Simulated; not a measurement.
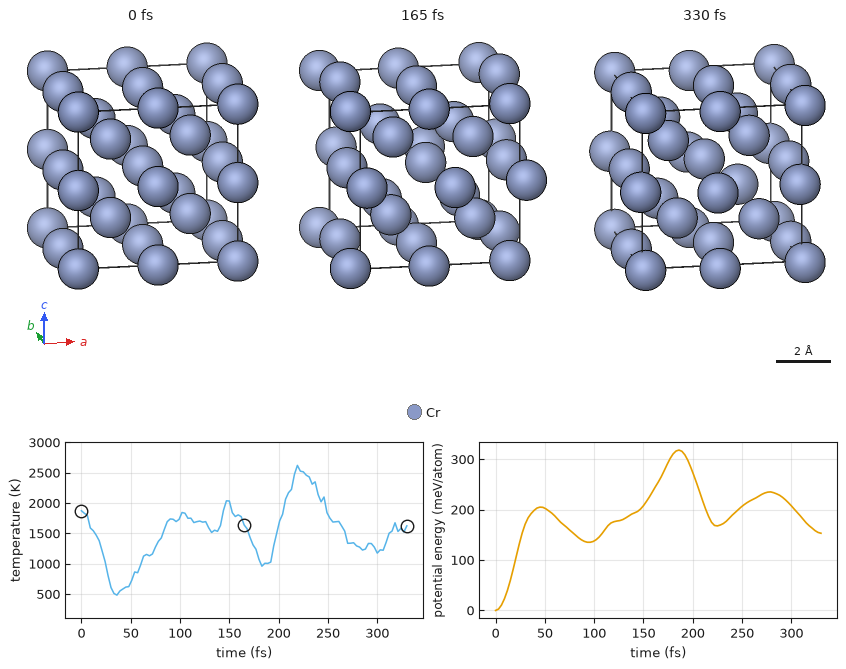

A Born-Oppenheimer molecular dynamics run of a 16-atom cell of Cr, 330 fs long. The cell was cut from the bcc crystal. Frames and the history of the run. Style: spheres-only. Shown: the simulation cell, slightly off an axis.

Method: DFT PBE-D3(BJ), scalar-relativistic, plane waves, PAW. Settings: plane-wave cutoff 420 eV; k-point mesh 2 × 2 × 2; Fermi-Dirac smearing 0.17 eV; volume 1.15 times that of the reference cell; Langevin thermostat (NVT); set temperature 2000 K; time step 3 fs; friction 0.005 per fs.

Input file:
```yaml
crystal:
  lattice:
    - [6.034692, 0.0, 0.0]
    - [0.0, 6.034692, 0.0]
    - [0.0, 0.0, 6.034692]
  atoms:
    - { symbol: Cr, position: [0.0, 0.0, 0.0] }
    - { symbol: Cr, position: [0.5, 0.0, 0.0] }
    - { symbol: Cr, position: [0.0, 0.5, 0.0] }
    - { symbol: Cr, position: [0.0, 0.0, 0.5] }
    - { symbol: Cr, position: [0.25, 0.25, 0.25] }
    - { symbol: Cr, position: [0.5, 0.5, 0.0] }
    - { symbol: Cr, position: [0.5, 0.0, 0.5] }
    - { symbol: Cr, position: [0.75, 0.25, 0.25] }
    - { symbol: Cr, position: [0.0, 0.5, 0.5] }
    - { symbol: Cr, position: [0.25, 0.75, 0.25] }
    - { symbol: Cr, position: [0.25, 0.25, 0.75] }
    - { symbol: Cr, position: [0.5, 0.5, 0.5] }
    - { symbol: Cr, position: [0.75, 0.75, 0.25] }
    - { symbol: Cr, position: [0.75, 0.25, 0.75] }
    - { symbol: Cr, position: [0.25, 0.75, 0.75] }
    - { symbol: Cr, position: [0.75, 0.75, 0.75] }
basis:
  ecutwfc: 420.0
kpoints:
  mp_grid: { grid: [2, 2, 2] }
hamiltonian:
  xc: pbe
  dispersion: d3bj
scf:
  occupations: { method: fermi_dirac, width: 0.17 }
  lower_state_search: "off"
md:
  timestep: 3
  n_steps: 110
  ensemble: nvt_langevin
  temperature: 2000.0
  initial_velocities: maxwell_boltzmann
  seed: 842503
  friction: 0.005
```

Command:
```bash
dft run input.yaml --threads 2 --pin off --max-ram 5120MiB --backend cpu --events-out ev --progress --plain --runs-dir out
```

What happens in this trajectory?

Answer. The mean temperature in the second half is 1640 K (standard deviation 449 K). The potential energy in the second half lies on average 222 meV per atom above the first frame. Root-mean-square distances from the starting positions over the second half, with the common drift of all atoms taken out: Cr 0.28 Å. That is small against the typical shortest distance between atoms in the first frame, about 2.6 Å: the atoms vibrate about their sites and the arrangement holds.

Limits of the set-up: the k-point mesh may be coarse for a cell with partly filled bands.

Cost: 16 min on 2 threads of Arm Neoverse V1, with other jobs on the host, peak memory 0.99 GiB.
